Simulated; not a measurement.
**Honeycomb AsSb monolayer in a perpendicular field**

What dipole does a perpendicular field induce in the honeycomb AsSb monolayer, and does the gap follow? A positive field points along +c.

Program: an electronic-structure code. Level of theory: plane-wave DFT, PBE-D3(BJ), built-in PAW, in the first sound run; inputs show where later runs differ. Results are calculated unless marked as measured.

## 1. Starting point

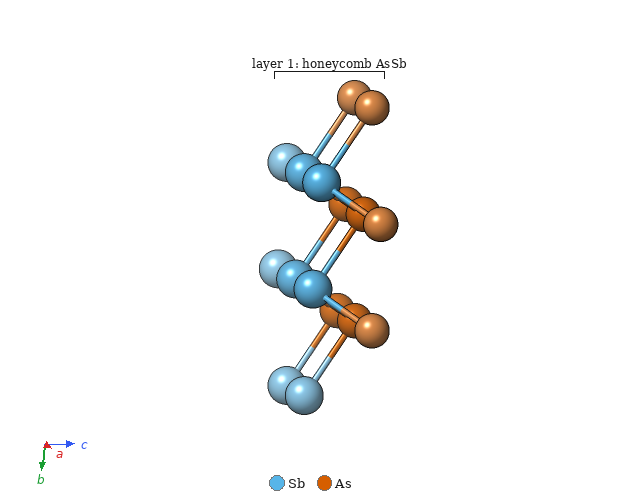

The cell as given, from the side, with the c axis across the page (antimony blue, arsenic orange). 2×2×1 cells are drawn. Some periodic images of atoms are drawn too.

The cell holds 2 atoms: 1 Sb and 1 As. Its edges and angles: a = 3.860 Å, b = 3.860 Å, c = 34.020 Å, α = 90.0°, β = 90.0°, γ = 120.0°. Vacuum lies along c.

## 2. Relaxing the slab

The starting cell is a guess, so the in-plane lattice and the atoms are relaxed first, with the slab cut off from its images along the normal.

Input file input.yaml:

```yaml
crystal:
  lattice:
    - [3.86, 0.0, 0.0]
    - [-1.93, 3.3428580586, 0.0]
    - [0.0, 0.0, 34.0199999988]
  atoms:
    - { symbol: Sb, position: [0.6666666667, 0.3333333333, 0.4776601999] }
    - { symbol: As, position: [0.3333333333, 0.6666666667, 0.5223398001] }
  periodic: [true, true, false]
kpoints:
  mp_grid: { grid: [12, 12, 1] }
hamiltonian:
  xc: pbe
  dispersion: d3bj
scf:
  occupations: { method: fermi_dirac, width: 0.05 }
  convergence: { dr2_threshold: 1.0e-09 }
relax:
  f_tol: 0.004
  max_steps: 90
  cell: {}
output:
  write_potential: true
  write_density: true
  volumetric_format: npy
```

Command:

```
dft run input.yaml --threads 2 --pin off --max-ram 3072MiB --backend cpu --events-out ev --progress --plain --runs-dir out
```

Numbers of over 12 decimals in the logs are rounded to 6 here.

The log of the run:

```text
Warning: relax.cell: scf.convergence.dr2_threshold = 1e-9 eV is looser than the 1.50704089538e-10 eV advised for a relaxation that steers and ends on the stress (1e-10 eV for each atom of the cell: 2, times the square of relax.cell.stress_2d_tol = 0.05 N/m over 11.5 Å (the atoms' height at the walk's start and 5 Å past either face), 4.340e-2 GPa, over a crystal's default 0.05). What an SCF threshold leaves in a stress goes as its square root, and in the free energy as the threshold itself, and one threshold admits the most on a small cell: [figures from the program's tests cut] Set scf.convergence.dr2_threshold to 1.50704089538e-10 eV or tighter. [rest of the remark cut]
Engine: dft, aarch64-unknown-linux-gnu
Pseudopotentials: kind: paw
Pseudopotential: Sb, paw, valence charge 15, recommended cutoff 420 eV (normal), Sb.paw
Pseudopotential: As, paw, valence charge 15, recommended cutoff 420 eV (normal), As.paw
Functional definition: PBE
  parameter kappa = 0.804
  parameter beta = 0.066725
  exchange = pbe_x(kappa = kappa, mu = beta*pi^2/3)
  correlation = pbe_c(beta = beta)
Crystal: 2 atoms, lattice volume = 438.975 Å³
Basis set: ecut = 420 eV, 8645 PW (Γ), exchange–correlation on 54×54×480 points (8 copies of the dense FFT grid, shifted against one another)
Bands: 19, of which v1, the nominal top of the filled ones, is band 15 counted from 1 (14 counted from 0)
Symmetry: 6 space group operations
Space group: P3m1 (ITA 156), of the structure as read, at distance tolerance 7.6e-5 Å
k-points: 19 of 144 (time reversal used)
Non-local potential: Sb, projectors of the file, l = 0: 2, l = 1: 2, l = 2: 2, l = 3: 2
Non-local potential: As, projectors of the file, l = 0: 2, l = 1: 2, l = 2: 3, l = 3: 1
PAW form: soft (Blöchl's): semilocal exchange-correlation on the pseudo side does not see the compensation charge
PAW one-centre angular grid: Sb, 590 points (default); XC on 64 Gauss nodes
PAW one-centre angular grid: As, 590 points (default); XC on 64 Gauss nodes
Initial density: superposition of atomic densities (neutral atoms: chi_scale 0, normalization atom), corrected by the library's trained network
Initial wavefunctions: pseudopotential atomic-orbital guess
Functional: x = pbe(κ = 0.804, μ = 0.219515), c = pbe(β = 0.066725)
SCF iter   1: F=—  HF=-11340.984023 eV  |F-HF|=—  |Δ(HF+E_count)|=         —  Δρ=1.13e-3  dr2=5.75e-2  ethr=1.77e-3  ⟨swp⟩=11.6  Hψ=2712  notcnv=0
preconditioner: auto → Resta (q_TF=auto, 1.745 Å⁻¹)  ε∞=1.4  [insulator: Δε(μ)=1.442 eV  Ē_g=8.524 eV  σ=0.050 eV  W_gap=1.00  n_scr=18 (ndim 8)  ℏωp=5.6 eV  f_vac=0.826  D(μ)=0.00/eV (n_scr^D=0)  ε∞_Penn≈1.4  vacuum switching on, ρ_ref=5.3e-3 e/Å³]
SCF iter   2: F=—  HF=-11341.006300 eV  |F-HF|=—  |Δ(HF+E_count)|=   2.23e-2  Δρ=2.33e-3  dr2=2.61e-1  ethr=1.92e-4  ⟨swp⟩=5.1  Hψ=1002  notcnv=0  recentre
SCF iter   3: F=—  HF=-11340.977000 eV  |F-HF|=—  |Δ(HF+E_count)|=   2.93e-2  Δρ=3.95e-4  dr2=1.46e-3  ethr=1.92e-4  ⟨swp⟩=4.1  Hψ=874  notcnv=0
SCF iter   4: F=—  HF=-11340.978593 eV  |F-HF|=—  |Δ(HF+E_count)|=   1.59e-3  Δρ=5.29e-4  dr2=1.90e-3  ethr=4.86e-6  ⟨swp⟩=3.9  Hψ=1010  notcnv=0
SCF iter   5: F=—  HF=-11340.978050 eV  |F-HF|=—  |Δ(HF+E_count)|=   5.43e-4  Δρ=2.29e-4  dr2=3.31e-4  ethr=4.86e-6  ⟨swp⟩=2.7  Hψ=626  notcnv=0
SCF iter   6: F=—  HF=-11340.977936 eV  |F-HF|=—  |Δ(HF+E_count)|=   1.14e-4  Δρ=3.57e-5  dr2=8.87e-6  ethr=1.10e-6  ⟨swp⟩=2.0  Hψ=587  notcnv=0
SCF iter   7: F=—  HF=-11340.977927 eV  |F-HF|=—  |Δ(HF+E_count)|=   9.39e-6  Δρ=1.52e-5  dr2=1.35e-6  ethr=2.96e-8  ⟨swp⟩=3.0  Hψ=721  notcnv=0
SCF iter   8: F=—  HF=-11340.977937 eV  |F-HF|=—  |Δ(HF+E_count)|=   1.04e-5  Δρ=2.25e-6  dr2=3.95e-8  ethr=4.49e-9  ⟨swp⟩=2.7  Hψ=592  notcnv=0
SCF iter   9: F=—  HF=-11340.977937 eV  |F-HF|=—  |Δ(HF+E_count)|=   1.13e-8  Δρ=4.35e-7  dr2=1.16e-9  ethr=1.32e-10  ⟨swp⟩=3.2  Hψ=726  notcnv=0
SCF iter  10: F=-11340.977937 eV  HF=-11340.977937 eV  |F-HF|=3.91e-10  |Δ(HF+E_count)|=  3.37e-10  Δρ=8.68e-8  dr2=6.23e-11  ethr=3.33e-12  ⟨swp⟩=11.6  Hψ=2437  notcnv=0
SCF 1 converged in 10 iterations: F = -11340.977937 eV  dr2 = 6.23e-11
  greatest PAW one-centre occupation: 0.999 electrons in one spin orbital (limit 2), on the As atom at site 1 (counted from 0), in its partial waves of l = 2
relax step   1: F+E_penalty+E_count = -11340.97793716 eV  Δ(F+E_penalty+E_count) = +0.000e0 eV  max|allowed force component| = 1.264e-1 eV/Å  Δτ_max = 0.0000 Å  P = -0.579 N/m  Ω = 438.975 Å³  fix = [c, alpha, beta]  reactions: c -0.000 N/m  (10 SCF iters, accepted)
Crystal: 2 atoms, lattice volume = 434.565 Å³
Basis set: ecut = 420 eV, 8477 PW (Γ), exchange–correlation on 54×54×480 points (8 copies of the dense FFT grid, shifted against one another)
Initial density: handed on by an earlier stage of this run
Initial wavefunctions: those handed on with the density
iter 1 solved again at ethr=5.26e-6 eV; its pass at ethr=3.10e-3 eV (dr2=1.58e-3 eV) is discarded
SCF iter   1: F=—  HF=-11340.978272 eV  |F-HF|=—  |Δ(HF+E_count)|=         —  Δρ=4.68e-4  dr2=1.27e-3  ethr=5.26e-6  ⟨swp⟩=2.9  Hψ=2522  notcnv=0
preconditioner: auto → Resta (q_TF=auto, 1.747 Å⁻¹)  ε∞=1.4  [insulator: Δε(μ)=1.538 eV  Ē_g=8.690 eV  σ=0.050 eV  W_gap=1.00  n_scr=18 (ndim 8)  ℏωp=5.6 eV  f_vac=0.825  D(μ)=0.00/eV (n_scr^D=0)  ε∞_Penn≈1.4  vacuum switching on, ρ_ref=5.5e-3 e/Å³]
SCF iter   2: F=—  HF=-11340.977918 eV  |F-HF|=—  |Δ(HF+E_count)|=   3.54e-4  Δρ=2.18e-4  dr2=1.56e-4  ethr=4.24e-6  ⟨swp⟩=3.2  Hψ=671  notcnv=0
SCF iter   3: F=—  HF=-11340.977911 eV  |F-HF|=—  |Δ(HF+E_count)|=   7.05e-6  Δρ=7.03e-5  dr2=7.96e-5  ethr=5.19e-7  ⟨swp⟩=2.7  Hψ=577  notcnv=0
SCF iter   4: F=—  HF=-11340.977924 eV  |F-HF|=—  |Δ(HF+E_count)|=   1.29e-5  Δρ=6.61e-5  dr2=1.98e-4  ethr=2.65e-7  ⟨swp⟩=2.7  Hψ=480  notcnv=0
SCF iter   5: F=—  HF=-11340.977902 eV  |F-HF|=—  |Δ(HF+E_count)|=   2.15e-5  Δρ=8.99e-6  dr2=4.96e-7  ethr=2.65e-7  ⟨swp⟩=2.2  Hψ=435  notcnv=0
SCF iter   6: F=—  HF=-11340.977922 eV  |F-HF|=—  |Δ(HF+E_count)|=   2.02e-5  Δρ=2.34e-6  dr2=3.53e-8  ethr=1.65e-9  ⟨swp⟩=3.7  Hψ=729  notcnv=0
SCF iter   7: F=—  HF=-11340.977922 eV  |F-HF|=—  |Δ(HF+E_count)|=   8.37e-9  Δρ=6.37e-7  dr2=1.42e-9  ethr=1.18e-10  ⟨swp⟩=3.2  Hψ=656  notcnv=0
SCF iter   8: F=-11340.977922 eV  HF=-11340.977922 eV  |F-HF|=1.93e-10  |Δ(HF+E_count)|=   1.66e-9  Δρ=1.34e-7  dr2=1.13e-10  ethr=3.33e-12  ⟨swp⟩=11.8  Hψ=2535  notcnv=0
SCF 2 converged in 8 iterations: F = -11340.977922 eV  dr2 = 1.13e-10
relax step   2: F+E_penalty+E_count = -11340.97792241 eV  Δ(F+E_penalty+E_count) = +1.475e-5 eV  max|allowed force component| = 2.865e-1 eV/Å  Δτ_max = 0.0162 Å  P = -0.005 N/m  Ω = 434.565 Å³  energy of the carried Pulay correction = +9.854e-5 eV  fix = [c, alpha, beta]  (8 SCF iters, rejected (line search))
Crystal: 2 atoms, lattice volume = 436.814 Å³
Basis set: ecut = 420 eV, 8573 PW (Γ), exchange–correlation on 54×54×480 points (8 copies of the dense FFT grid, shifted against one another)
iter 1 solved again at ethr=2.98e-6 eV; its pass at ethr=3.10e-3 eV (dr2=8.95e-4 eV) is discarded
SCF iter   1: F=—  HF=-11340.980635 eV  |F-HF|=—  |Δ(HF+E_count)|=         —  Δρ=3.47e-4  dr2=7.41e-4  ethr=2.98e-6  ⟨swp⟩=3.0  Hψ=2528  notcnv=0
preconditioner: auto → Resta (q_TF=auto, 1.746 Å⁻¹)  ε∞=1.4  [insulator: Δε(μ)=1.475 eV  Ē_g=8.617 eV  σ=0.050 eV  W_gap=1.00  n_scr=18 (ndim 8)  ℏωp=5.6 eV  f_vac=0.824  D(μ)=0.00/eV (n_scr^D=0)  ε∞_Penn≈1.4  vacuum switching on, ρ_ref=5.4e-3 e/Å³]
SCF iter   2: F=—  HF=-11340.980422 eV  |F-HF|=—  |Δ(HF+E_count)|=   2.12e-4  Δρ=1.66e-4  dr2=8.45e-5  ethr=2.47e-6  ⟨swp⟩=3.2  Hψ=620  notcnv=0
SCF iter   3: F=—  HF=-11340.980412 eV  |F-HF|=—  |Δ(HF+E_count)|=   1.04e-5  Δρ=5.04e-5  dr2=4.92e-5  ethr=2.82e-7  ⟨swp⟩=3.3  Hψ=674  notcnv=0
SCF iter   4: F=—  HF=-11340.980420 eV  |F-HF|=—  |Δ(HF+E_count)|=   8.12e-6  Δρ=5.41e-5  dr2=1.20e-4  ethr=1.64e-7  ⟨swp⟩=3.4  Hψ=523  notcnv=0  recentre
SCF iter   5: F=—  HF=-11340.980407 eV  |F-HF|=—  |Δ(HF+E_count)|=   1.30e-5  Δρ=1.26e-5  dr2=1.05e-6  ethr=1.64e-7  ⟨swp⟩=2.0  Hψ=399  notcnv=0
SCF iter   6: F=—  HF=-11340.980422 eV  |F-HF|=—  |Δ(HF+E_count)|=   1.47e-5  Δρ=3.90e-6  dr2=8.11e-8  ethr=3.49e-9  ⟨swp⟩=3.1  Hψ=555  notcnv=0
SCF iter   7: F=—  HF=-11340.980422 eV  |F-HF|=—  |Δ(HF+E_count)|=   3.87e-9  Δρ=1.21e-6  dr2=4.38e-9  ethr=2.70e-10  ⟨swp⟩=2.4  Hψ=614  notcnv=0
SCF iter   8: F=-11340.980422 eV  HF=-11340.980422 eV  |F-HF|=2.13e-10  |Δ(HF+E_count)|=   2.21e-9  Δρ=2.36e-7  dr2=1.84e-10  ethr=3.33e-12  ⟨swp⟩=11.5  Hψ=2470  notcnv=0
SCF 3 converged in 8 iterations: F = -11340.980422 eV  dr2 = 1.84e-10
relax step   3: F+E_penalty+E_count = -11340.98042158 eV  Δ(F+E_penalty+E_count) = -2.484e-3 eV  max|allowed force component| = 1.350e-2 eV/Å  Δτ_max = 0.0039 Å  P = -0.374 N/m  Ω = 436.814 Å³  energy of the carried Pulay correction = +4.815e-5 eV  fix = [c, alpha, beta]  reactions: c -0.000 N/m  (8 SCF iters, accepted)
[...]
relax step   4: F+E_penalty+E_count = -11340.98263574 eV  Δ(F+E_penalty+E_count) = -2.214e-3 eV  max|allowed force component| = 2.179e-2 eV/Å  Δτ_max = 0.0024 Å  P = -0.025 N/m  Ω = 431.215 Å³  energy of the carried Pulay correction = +1.741e-4 eV  fix = [c, alpha, beta]  reactions: c -0.000 N/m  (8 SCF iters, accepted)
[...]
relax step   5: F+E_penalty+E_count = -11340.98270179 eV  Δ(F+E_penalty+E_count) = -6.605e-5 eV  max|allowed force component| = 2.368e-3 eV/Å  Δτ_max = 0.0014 Å  P = +0.002 N/m  Ω = 430.497 Å³  energy of the carried Pulay correction = +1.903e-4 eV  fix = [c, alpha, beta]  reactions: c +0.000 N/m  (6 SCF iters, accepted)
Initial wavefunctions: pseudopotential atomic-orbital guess (no wavefunctions were taken with the density)
iter 1 solved again at ethr=7.87e-7 eV; its pass at ethr=3.10e-3 eV (dr2=2.36e-4 eV) is discarded
SCF iter   1: F=—  HF=-11340.982509 eV  |F-HF|=—  |Δ(HF+E_count)|=         —  Δρ=6.12e-6  dr2=2.98e-8  ethr=7.87e-7  ⟨swp⟩=5.5  Hψ=4113  notcnv=0
eigensolver tolerance schedule: the retry pair's looser diagonalisation over-reported the residual by 7913.43 of it (diagonalisation noise at an unbounded share of the residual, at the tolerance the schedule requests for it); recorded, not acted on — ethr = c·dr2/N_el stays at c = 1.0e-1
preconditioner: auto → Resta (q_TF=auto, 1.750 Å⁻¹)  ε∞=1.4  [insulator: Δε(μ)=1.402 eV  Ē_g=8.657 eV  σ=0.050 eV  W_gap=1.00  n_scr=18 (ndim 8)  ℏωp=5.7 eV  f_vac=0.824  D(μ)=0.00/eV (n_scr^D=0)  ε∞_Penn≈1.4  vacuum switching on, ρ_ref=5.4e-3 e/Å³]
SCF iter   2: F=—  HF=-11340.982512 eV  |F-HF|=—  |Δ(HF+E_count)|=   3.73e-6  Δρ=3.08e-6  dr2=1.66e-8  ethr=9.95e-11  ⟨swp⟩=4.9  Hψ=1084  notcnv=0
SCF iter   3: F=—  HF=-11340.982512 eV  |F-HF|=—  |Δ(HF+E_count)|=   2.90e-8  Δρ=1.90e-6  dr2=1.32e-7  ethr=5.53e-11  ⟨swp⟩=2.5  Hψ=667  notcnv=0  recentre
SCF iter   4: F=—  HF=-11340.982512 eV  |F-HF|=—  |Δ(HF+E_count)|=   1.35e-8  Δρ=6.93e-7  dr2=2.86e-9  ethr=5.53e-11  ⟨swp⟩=3.4  Hψ=547  notcnv=0
SCF iter   5: F=-11340.982512 eV  HF=-11340.982512 eV  |F-HF|=3.37e-10  |Δ(HF+E_count)|=  5.46e-11  Δρ=3.94e-7  dr2=1.62e-10  ethr=3.33e-12  ⟨swp⟩=13.7  Hψ=3067  notcnv=0
SCF 6 converged in 5 iterations: F = -11340.982512 eV  dr2 = 1.62e-10
relax step   6: F+E_penalty+E_count = -11340.98251235 eV  Δ(F+E_penalty+E_count) = +1.894e-4 eV  max|allowed force component| = 2.410e-3 eV/Å  Δτ_max = 0.0000 Å  P = +0.002 N/m  Ω = 430.497 Å³  fix = [c, alpha, beta]  reactions: c +0.000 N/m  stress off target by 2.41e-3 N/m on what of the cell is left free  SCF on the basis re-selected at this cell (its energy is not comparable with the rows above)  (5 SCF iters)
basis re-selected at this cell: Δ(F+E_penalty+E_count) = +1.894e-4 eV, ΔP = +0.000 N/m vs the last step (what re-selecting the basis moved, of the pressure what is left beyond the Pulay correction that the steps carried, after the strain that the cell walked since its last selection, with what the two solves' SCF thresholds leave and, on support functions, any second-order correction that the steps lacked; it is no m [...]
WARN: The output density's exchange-correlation potential varies sharply where the density is thin. Do not read a vacuum level from v_tot or v_xc, or from such a field of the output density. On a cell that repeats whose density bears no net charge and no dipole along the vacuum's axis use v_es (v_loc + v_h of the components); under efield.dipole_correction with no amplitude use v_es + v_field, which holds any externa [...]
SCF converged after 5 iterations
Free energy (F): -11340.982512 eV
Harris-Foulkes:  -11340.982512 eV  (|F-HF|=3.37e-10)
Internal energy: -11340.982512 eV  (E = F + TS)
E sigma→0 (E₀):  -11340.982512 eV
Entropy (-TS):   -0.000000 eV (-0.000 meV/atom)
Fermi energy:    -4.364136 eV
--- Per-component energies (eV) ---
  E_band       = -835.306283
  E_kinetic    = 308.728141
  E_local      = -51470.343446  (includes V_loc(G=0)·N_el)
  E_nonlocal   = -308.527698
  E_hartree    = 25535.268547
  E_xc         = -216.900201
  E_vxc        = -174.285116  (∫ρ·V_xc dr)
  E_paw        = -6409.917127  (= ΣΔE_a)
  E_vpaw       = -261.415692  (= ΣTr[D̂ρ^β])
  E_aug_tail   = 0.000007  (compensation charges beyond the density's cutoff)
  E_ewald      = 21221.158621
  E_disp       = -0.449357  (pairwise vdW)
  E_smearing   = -0.000000  (= −TS)
  E_closure    = -0.000000  (closes the sum)
  Σ components = -11340.982512   (vs F -11340.982512, Δ=0.00e0)
--- Forces (eV/Å), atoms counted from 1 ---
  atom   1  Sb    -0.00000000     0.00000000    -0.00240856
  atom   2  As     0.00000000    -0.00000000     0.00241101
  max |Σ_I F_I| component: 2.45e-6 eV/Å
--- 2D stress c σ (N/m, compression-positive) ---
        0.002413      -0.000000       0.000000
       -0.000000       0.002413       0.000000
        0.000000       0.000000       0.000000
  P = ½ c Tr σ = 0.0024 N/m
--- Band table (eV; the first three rows and the last of 19) ---
  k-point 0: bands = [... 11 lower, -11.8760, -5.7525, -5.0378, -5.0378, -3.2153, -1.7086, -1.7086, -0.6265]
  k-point 1: bands = [... 11 lower, -11.8603, -5.8309, -5.7068, -5.2190, -2.6635, -1.8790, -1.5384, -0.5068]
  k-point 2: bands = [... 11 lower, -11.8506, -7.0269, -5.6280, -5.6192, -2.9487, -1.3816, -1.2114, -0.1841]
  k-point 18: bands = [... 11 lower, -13.5430, -9.0254, -7.1772, -6.8089, -3.4347, -1.3743, -0.6611, 2.2637]
  the weakly bound empty levels are not read free of the cell's end (no_gap_told)
--- Relaxed structure (5 steps of the walk, 4 accepted, 1 SCFs on fresh bases) ---
  F+E_penalty+E_count = -11340.98251235 eV   max|allowed force component| = 2.410e-3 eV/Å   (the final SCF, on the basis selected at the relaxed cell)
  cell:  # Å, volume = 430.4972 Å³
    - [3.822546, -1.3860834150052022e-18, 0]
    - [-1.911273, 3.310422, 0]
    - [0, 0, 34.0199999988]
  atoms:
    - { symbol: Sb, position: [0.666667, 0.333333, 0.477662] }
    - { symbol: As, position: [0.333333, 0.666667, 0.522338] }
```

The job ended after 44 s (2 threads of Arm Neoverse V1, shared host; peak memory 0.64 GiB).

The steps of the relaxation:

| step | energy less that of the first step (eV) | largest force component (eV/Å) | volume (Å³) |
| --- | --- | --- | --- |
| 1 | 0.0000 | 0.1264 | 438.97 |
| 2 | 0.0000 | 0.2865 | 434.56 |
| 3 | -0.0025 | 0.0135 | 436.81 |
| 4 | -0.0047 | 0.0218 | 431.22 |
| 5 | -0.0048 | 0.0024 | 430.50 |
| 6* | -0.0046 | 0.0024 | 430.50 |

Relaxation steps marked * repeat the geometry before them on a plane-wave basis chosen anew for their cell, so energy and pressure can jump there. Relaxation step 2 was tried and not accepted.

The run keeps the 6 symmetry operations that it works with, so distortions that break them were not tested.

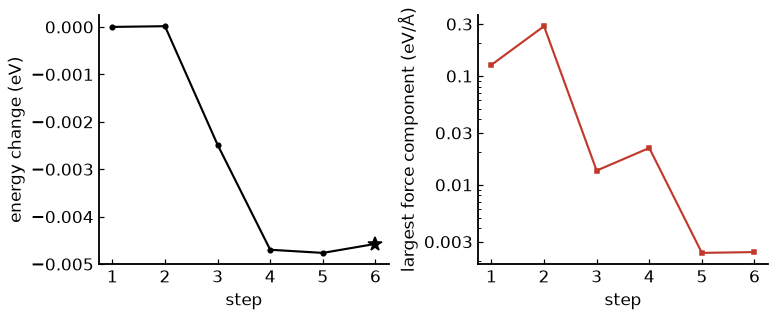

Energy and largest force along the relaxation. Stars mark steps on a basis chosen anew.

| cell as run | before | after | change |
| --- | --- | --- | --- |
| a (Å) | 3.860 | 3.823 | -1.0 % |
| b (Å) | 3.860 | 3.823 | -1.0 % |

The relaxed structure:

```cif
data_structure
_symmetry_space_group_name_H-M 'P 1'
_symmetry_Int_Tables_number 1
_cell_length_a 3.8225
_cell_length_b 3.8225
_cell_length_c 34.0200
_cell_angle_alpha 90.000
_cell_angle_beta 90.000
_cell_angle_gamma 120.000
_cell_volume 430.50
loop_
_atom_site_label
_atom_site_type_symbol
_atom_site_fract_x
_atom_site_fract_y
_atom_site_fract_z
_atom_site_occupancy
Sb1 Sb 0.66667 0.33333 0.47766 1
As2 As 0.33333 0.66667 0.52234 1
```

The lattice constant a goes from 3.860 to 3.823 Å.

(Part 1 of 4 ends here.)

[Logs are printed without paths, hosts, clocks, repeated set-up lines and the standing remarks that a program may print on its own settings, such as how far it seeks lower states.]

[Hosts, paths, dates, database ids (printed as entryN), source tags and the programs' standing remarks are cut or masked in the printed files.]

[Maps of the electrostatic potential energy from the program leave out the sawtooth potential of an applied field or a dipole correction, so their vacuum need not be flat; planar profiles and work functions include it.]
